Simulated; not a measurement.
## Electronic structure of Fe in real space

Input file:

```
crystal:
  lattice:
    - [0.0, 2.4416146005, 2.4416146005]
    - [2.4416146005, 0.0, 2.4416146005]
    - [2.4416146005, 2.4416146005, 0.0]
  atoms:
    - { symbol: Fe, position: [0.0, 0.0, 0.0], spin: 2.16 }
    - { symbol: Fe, position: [0.5, 0.5, 0.5], spin: -2.16 }
hamiltonian:
  xc: blyp
  pseudopotentials:
    kind: paw
    paw:
      Fe: "pseudopotentials/Fe.paw"
basis:
  ecutwfc: 420
  fft_grid_basis: typed
kpoints:
  mp_grid: { grid: [13, 13, 13], shift: [0, 0, 0] }
magnetization:
  spin_polarized: true
scf:
  occupations: { method: fermi_dirac, width: 0.05 }
  lower_state_search: "off"
output:
  stress: true
  write_density: true
  write_potential: true
  elf: true
  volumetric_format: npy
```

Below, planes, directions and counts refer to the cell of the magnetic structure (a = 4.88 Å, b = 4.88 Å, c = 4.88 Å, α = 90.00°, β = 90.00°, γ = 90.00°).

Space group Pm-3m; set up as Fe, simple cubic; a generated structure, not necessarily the stable one; changed on purpose from its base cell (volume × 1.04); computed pressure about −3 GPa in this cell; spin-polarised.

Method: DFT, BLYP, plane waves (420 eV) with PAW, scalar-relativistic.

In a PAW calculation such maps are meaningful between the atoms, not at the nuclei.

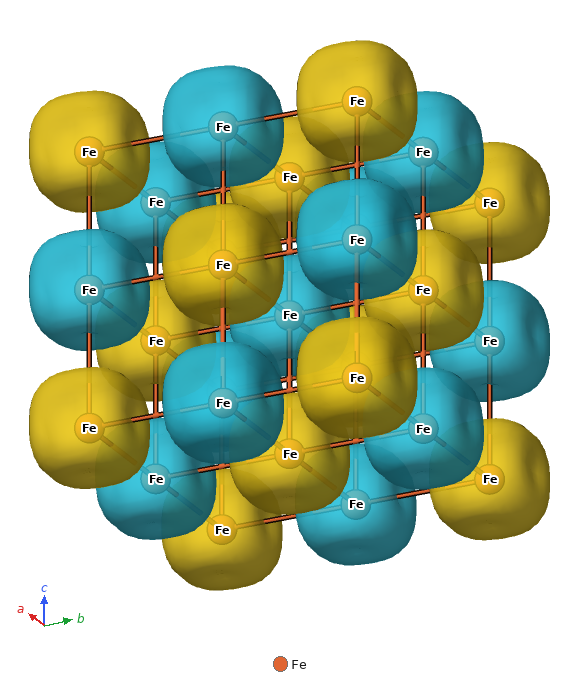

Figure 1. Isosurfaces of the magnetisation density (up minus down) at +0.08 (yellow) and −0.08 e/Å³ (cyan), seen at an oblique angle. Sticks mark near contacts.

Describe the spin distribution.

The spin density sits on Fe: +2.3 μB (×4) and −2.3 μB (×4) in one cell of 8 atoms: antiferromagnetic in this solution, which needn't be the ground state, with every nearest magnetic neighbour opposed. The cell of the calculation (2 atoms) carries 0.0 μB of net spin moment.

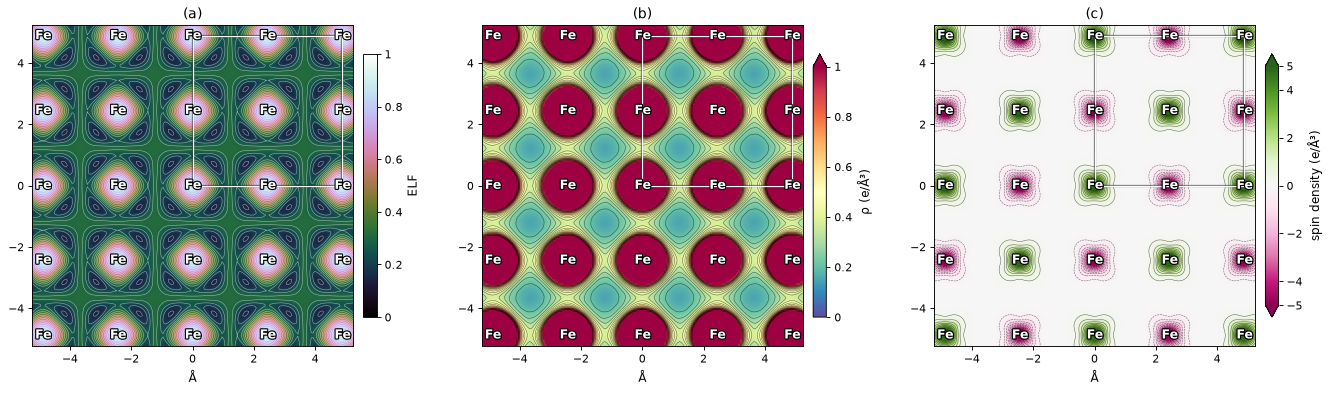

Figure 2. (a) ELF; (b) valence pseudo-density; (c) spin density (up minus down) on the (100) plane of the cell of the magnetic structure.

What does the map show?

- The section cuts through Fe sites.
- Fe–Fe (2.44 Å): ρ at the midpoint is about 0.38 e/Å³; the ELF is about 0.30 at the midpoint.
- Between the atoms the lowest density in this plane is 0.15 e/Å³.
- The features right at Fe lie inside the PAW spheres, where the map follows smoothed inner orbitals and isn't to be read closely.

Does the calculation make it a metal, or give it a gap?

It has no gap at the Fermi level at this level of theory.

Time and hardware: the BLYP equation of state behind this (2 atoms in its input) took 3.6 s (wall time) on 2 threads (processor not recorded). The program was a development build.
